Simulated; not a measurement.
# AlCu (I-4m2): notebook

Runs on AlCu. Level: PBE. Tasks: single point.

All numbers are computed with an electronic-structure code; they aren't measurements. Logs are shortened: lines on timing, memory, paths and dates and some standing lists are left out, and cuts for length are marked.

## (1) The cell of the first run

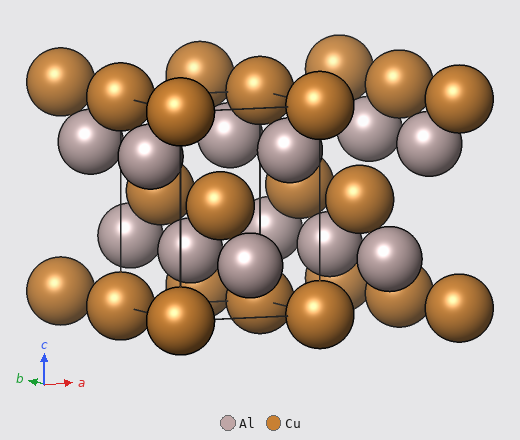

The structure, seen slightly off an axis (aluminium light grey, copper orange).

The cell was built by a generator and needn't be a form met in nature.

## (2) Single point, PBE (strained by +2 %)

input.yaml

```yaml
crystal:
  lattice:
    - [0.0, 2.3019026256, 2.25676728]
    - [2.3019026256, 0.0, 2.25676728]
    - [2.3019026256, 2.3019026256, 0.0]
  atoms:
    - { symbol: Al, position: [0.75, 0.75, 0.75] }
    - { symbol: Cu, position: [0.0, 0.0, 0.0] }
hamiltonian:
  xc: pbe
  pseudopotentials: { kind: paw }
kpoints:
  mp_grid: { grid: [10, 10, 10] }
scf:
  occupations: { method: fermi_dirac, width: 0.05 }
output:
  forces: true
  stress: true
  eigenvalues: true
```

Potentials or basis: built-in PAW.

Run with:

```sh
$ dft run input.yaml --threads 2 --pin off --max-ram 5632MiB --backend cpu --events-out ev --progress --plain --runs-dir out
```

The log of the run:

```text
Warning: RAYON_NUM_THREADS=2 ignored (pool sized by the plan → 2); use --threads N
Engine: dft, aarch64-unknown-linux-gnu
Pseudopotentials: kind: paw
Pseudopotential: Al, paw, valence charge 3, recommended cutoff 420 eV (normal), Al.paw
Pseudopotential: Cu, paw, valence charge 19, recommended cutoff 420 eV (normal), Cu.paw
Functional definition: PBE
  parameter kappa = 0.804
  parameter beta = 0.06672455060314922
  exchange = pbe_x(kappa = kappa, mu = beta*pi^2/3)
  correlation = pbe_c(beta = beta)
Crystal: 2 atoms, lattice volume = 23.916 Å³
Basis set: ecut = 420 eV, 475 PW (Γ), exchange–correlation on 48×48×48 points (8 copies of the dense FFT grid, shifted against one another)
Bands: 15, of which v1, the nominal top of the filled ones, is band 11 counted from 1 (10 counted from 0)
Symmetry: 8 space group operations
Space group: I-4m2 (ITA 119), of the structure as read, at distance tolerance 2.9e-5 Å
k-points: 102 of 1000 (time reversal used)
Non-local potential: Al, projectors of the file, l = 0: 2, l = 1: 2, l = 2: 1
Non-local potential: Cu, projectors of the file, l = 0: 3, l = 1: 2, l = 2: 3, l = 3: 1
PAW form: soft (Blöchl's): semilocal exchange-correlation on the pseudo side does not see the compensation charge
PAW one-centre angular grid: Al, 110 points (default); XC on 64 Gauss nodes
PAW one-centre angular grid: Cu, 590 points (default); XC on 64 Gauss nodes
Initial density: superposition of atomic densities (neutral atoms: chi_scale 0, normalization atom), corrected by the library's trained network
Initial wavefunctions: pseudopotential atomic-orbital guess
Functional: x = pbe(κ = 0.804, μ = 0.2195149727645171), c = pbe(β = 0.06672455060314922)
SCF iter   1: F=—  HF=-7157.962657 eV  |F-HF|=—  |Δ(HF+E_count)|=         —  Δρ=9.49e-3  dr2=1.08e-2  ethr=1.77e-3  ⟨swp⟩=5.2  Hψ=7811  notcnv=0
preconditioner: auto → none  [metal: Δε(μ)=0.036 eV  Ē_g=11.470 eV  σ=0.050 eV  W_gap=0.18  n_scr=8 (ndim 8)  ℏωp=28.4 eV  f_vac=0.000  D(μ)=0.73/eV (n_scr^D=0)  sad-step TF]
SCF iter   2: F=—  HF=-7157.963690 eV  |F-HF|=—  |Δ(HF+E_count)|=   1.03e-3  Δρ=2.87e-3  dr2=1.34e-3  ethr=4.92e-5  ⟨swp⟩=2.0  Hψ=3382  notcnv=0  defer=20
SCF iter   3: F=—  HF=-7157.963340 eV  |F-HF|=—  |Δ(HF+E_count)|=   3.50e-4  Δρ=4.22e-3  dr2=2.41e-3  ethr=6.08e-6  ⟨swp⟩=2.0  Hψ=3019  notcnv=0  defer=20
SCF iter   4: F=—  HF=-7157.963096 eV  |F-HF|=—  |Δ(HF+E_count)|=   2.44e-4  Δρ=1.93e-4  dr2=5.79e-6  ethr=6.08e-6  ⟨swp⟩=2.1  Hψ=2132  notcnv=0  defer=20
SCF iter   5: F=—  HF=-7157.963137 eV  |F-HF|=—  |Δ(HF+E_count)|=   4.07e-5  Δρ=1.94e-4  dr2=4.96e-6  ethr=2.63e-8  ⟨swp⟩=2.0  Hψ=2222  notcnv=0  defer=20
SCF iter   6: F=-7157.963140 eV  HF=-7157.963140 eV  |F-HF|=4.03e-9  |Δ(HF+E_count)|=   3.33e-6  Δρ=1.92e-5  dr2=6.23e-8  ethr=4.55e-10  ⟨swp⟩=3.6  Hψ=6561  notcnv=0
SCF 1 converged in 6 iterations: F = -7157.963140 eV  dr2 = 6.23e-8
SCF converged after 6 iterations
Free energy (F): -7157.963140 eV
Harris-Foulkes:  -7157.963140 eV  (|F-HF|=4.03e-9)
Internal energy: -7157.957140 eV  (E = F + TS)
E sigma→0 (E₀):  -7157.960140 eV
Entropy (-TS):   -0.006000 eV (-3.000 meV/atom)
Fermi energy:    14.434760 eV
--- Per-component energies (eV) ---
  E_band       = -424.231103
  E_kinetic    = 336.413825
  E_local      = -5079.081789  (includes V_loc(G=0)·N_el)
  E_nonlocal   = 403.979345
  E_hartree    = 2260.646820
  E_xc         = -134.309899
  E_vxc        = -151.002099  (∫ρ·V_xc dr)
  E_paw        = -2131.096199  (= ΣΔE_a)
  E_vpaw       = -455.832095  (= ΣTr[D̂ρ^β])
  E_aug_tail   = 0.000245  (compensation charges beyond the density's cutoff)
  E_ewald      = -2814.509488
  E_smearing   = -0.006000  (= −TS)
  E_closure    = 0.000000  (closes the sum)
  Σ components = -7157.963140   (vs F -7157.963140, Δ=0.00e0)
--- Forces (eV/Å), atoms counted from 1 ---
  atom   1  Al     0.00000000     0.00000000     0.00000000
  atom   2  Cu     0.00000000    -0.00000000     0.00000000
  max |Σ_I F_I| component: 1.67e-16 eV/Å
--- Stress (GPa, compression-positive) ---
      100.867160      -0.000000      -0.000000
       -0.000000     100.867160      -0.000000
       -0.000000      -0.000000      95.154284
  P = ⅓ Tr σ = 98.9629 GPa (989.629 kbar)
--- Band table (eV; the first three rows and the last of 102) ---
  k-point 0: bands = ["-100.6651", "-58.0648", "-58.0648", "-58.0515", "2.7100", "8.3884", "8.3884", "8.3987", "8.9680", "9.0377", "21.7084", "21.7084", "21.8182", "24.2169", "24.2169"]
  k-point 1: bands = ["-100.6652", "-58.0650", "-58.0648", "-58.0517", "2.9270", "8.3680", "8.4188", "8.4263", "8.9609", "9.0266", "19.7682", "21.3355", "21.4404", "24.7005", "24.7304"]
  k-point 2: bands = ["-100.6653", "-58.0656", "-58.0649", "-58.0519", "3.5668", "8.3105", "8.4770", "8.4911", "8.9689", "9.0178", "16.7833", "20.6889", "20.8598", "24.9168", "25.0152"]
  k-point 101: bands = ["-100.6659", "-58.0654", "-58.0654", "-58.0557", "7.3230", "7.7150", "9.1380", "9.1380", "9.3397", "10.2174", "11.6672", "15.3761", "15.3761", "19.0303", "21.0188"]
```

It took 1.7 s on 2 threads of Arm Neoverse V2, shared host; peak memory 0.32 GiB.

What came out:

```
Free energy            : -7157.9631 eV
Pressure               : 99.0 GPa
Band gap on the k mesh : none (metal or under the smearing width)
```

Levels at points of the mesh, in eV from the Fermi level:
```
             k point  band 8  band 9  band 10  band 11  band 12  band 13  band 14  band 15
  (0.00, 0.00, 0.00)   -6.04   -5.47    -5.40     7.27     7.27     7.38     9.78     9.78
 (0.00, 0.00, -0.50)   -5.93   -5.25    -5.23    -4.19     5.15     5.50     8.75     9.03
(0.00, -0.50, -0.50)   -5.29   -5.08    -4.49    -3.01     1.19     1.24     4.82     6.87
(-0.50, -0.50, 0.00)   -5.30   -5.10    -4.22    -2.77     0.94     0.94     4.60     6.58
```

Caveat: the cell as given lies far from equilibrium.

## (3) Single point, PBE (strained by +4 %)

Edit input.yaml of step 2 so:

```diff
@@ -2,5 +2,5 @@
   lattice:
-    - [0.0, 2.3019026256, 2.25676728]
-    - [2.3019026256, 0.0, 2.25676728]
-    - [2.3019026256, 2.3019026256, 0.0]
+    - [0.0, 2.3470379712, 2.25676728]
+    - [2.3470379712, 0.0, 2.25676728]
+    - [2.3470379712, 2.3470379712, 0.0]
   atoms:
```

Potentials or basis: built-in PAW.

Run with:

```sh
$ dft run input.yaml --threads 2 --pin off --max-ram 5632MiB --backend cpu --events-out ev --progress --plain --runs-dir out
```

Run time: 1.8 s. Hardware: 2 threads of Arm Neoverse V2, shared host; peak memory 0.33 GiB.

Results (log left out):

```
Free energy            : -7158.5203 eV
Pressure               : 85.1 GPa
Band gap on the k mesh : none (metal or under the smearing width)
```

Stress tensor (GPa, compression positive):
```
87.86  0.00  0.00
 0.00 87.86  0.00
 0.00  0.00 79.64
```

Levels at points of the mesh, in eV from the Fermi level:
| k point | band 7 | band 8 | band 9 | band 10 | band 11 | band 12 | band 13 | band 14 | band 15 |
| --- | --- | --- | --- | --- | --- | --- | --- | --- | --- |
| (0.00, 0.00, 0.00) | -5.79 | -5.78 | -5.26 | -5.12 | 7.17 | 7.17 | 7.38 | 9.49 | 9.49 |
| (0.00, 0.00, -0.50) | -5.74 | -5.65 | -5.03 | -5.00 | -4.05 | 4.87 | 5.52 | 8.51 | 8.98 |
| (0.00, -0.50, -0.50) | -5.15 | -5.05 | -4.86 | -4.38 | -3.00 | 1.28 | 1.38 | 4.88 | 6.80 |
| (-0.50, -0.50, 0.00) | -5.06 | -5.06 | -4.89 | -3.86 | -2.55 | 0.80 | 0.80 | 4.45 | 6.25 |

Caveat: the cell as given lies far from equilibrium.
